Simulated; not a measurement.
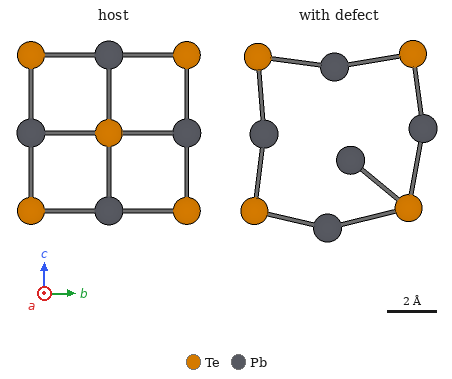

Left: perfect TePb. Right: the same region with one point defect, after relaxing the atoms in a supercell of 64 sites. Style: ball-and-stick. Shown: the atoms within 6.0 Å of one point, in a slice 5.0 Å thick across the line of sight, along the a axis.

Method: DFT, PBEsol, PAW, plane waves. Settings: plane-wave cutoff 420 eV; k-point mesh 1 × 1 × 1; mesh shifted by (0.25, 0.25, 0.25); no spin polarisation. Fermi-Dirac smearing of 0.01 eV. A uniform background neutralises the charged cell. The axes drawn are those of the host's conventional cell.

> What kind of defect was made?

A tellurium atom is replaced by lead.

The charge state of the cell is +2.

> How does the lattice respond?

In the host the Te atom has 6 Pb at 3.22 Å; the Pb atom ends with 3 Pb at 3.11 to 3.31 Å, 2 Te at 3.17 Å. Of the host's atoms, a lead atom moves furthest from its site, by 0.84 Å. The Pb atom itself moves about 1.45 Å from where it was put, the exact value depending on how a shift of the host is counted.

Limits of the set-up: the cell is charged, on a uniform background, and energies carry no finite-size correction.

Cost: the run behind this (64 atoms in its input, 3 SCF iterations) took 16 s of wall time on one NVIDIA GB200 GPU, with 8 threads of Arm Neoverse V2. Command: `dft run in.yaml --threads 8 --pin off --max-ram 118750MiB --runs-dir r --events-out ev --progress --plain --backend cuda --devices 0, --max-vram 170GiB`. The machine was shared, and the program was a development build.
